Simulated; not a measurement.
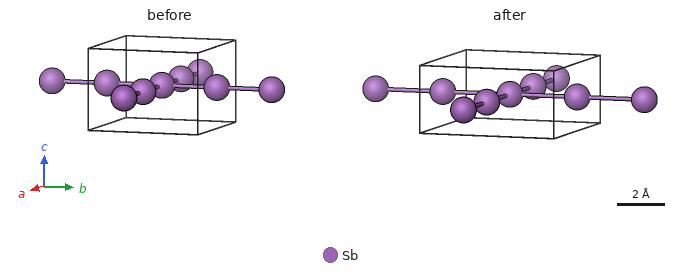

The structure of crystalline Sb (a generated structure, set up in P4/mmm) (coarse preliminary run) before (left) and after (right) a relaxation, at one scale.

Style: ball-and-stick. Shown: the cell of the calculation, slightly off an axis.

Level of theory: DFT PBE, scalar-relativistic, plane waves, PAW. (plane-wave cutoff 420 eV; k-point mesh 4 × 4 × 6; occupations gaussian; smearing width 0.1 eV; no spin polarisation; cell and atoms relaxed; force threshold 0.04 eV/Å; at most 70 steps)

Q: What changed between the two?

A: Over 9 accepted moves (12 points after the start) the energy falls by 1134 meV per atom. All forces vanish by symmetry, so only the cell relaxes. The pressure goes from 22.97 to 0.08 GPa. The line search rejected the trial step at point 6 of the run, counted from 0. The SCF was repeated twice at an unchanged geometry on a basis and grid sized afresh for the cell, which shifted the energy by 34.7 meV per atom at most. No atom moves by more than 0.005 Å relative to the cell. The drawn cell changes as follows: a = b 5.039 → 6.167 Å (+22.4 %), c 3.579 → 2.962 Å (−17.2 %); the volume changes by +24.0 %. Among the contacts that change: Sb–Sb 3.579 → 2.962 Å, Sb–Sb 2.519 → 3.083 Å. The space group stays P4/mmm (No. 123).

The PBE cell relaxation behind this (3 atoms in its input) needed 82 s (wall time) on one thread of Arm Neoverse N1, with a peak memory of 0.37 GiB. Command: `dft run input.yaml --threads 1 --pin off --max-ram 2560MiB --backend cpu --events-out ev --progress --plain --runs-dir out`. The host was shared with other jobs. The program was a development build.
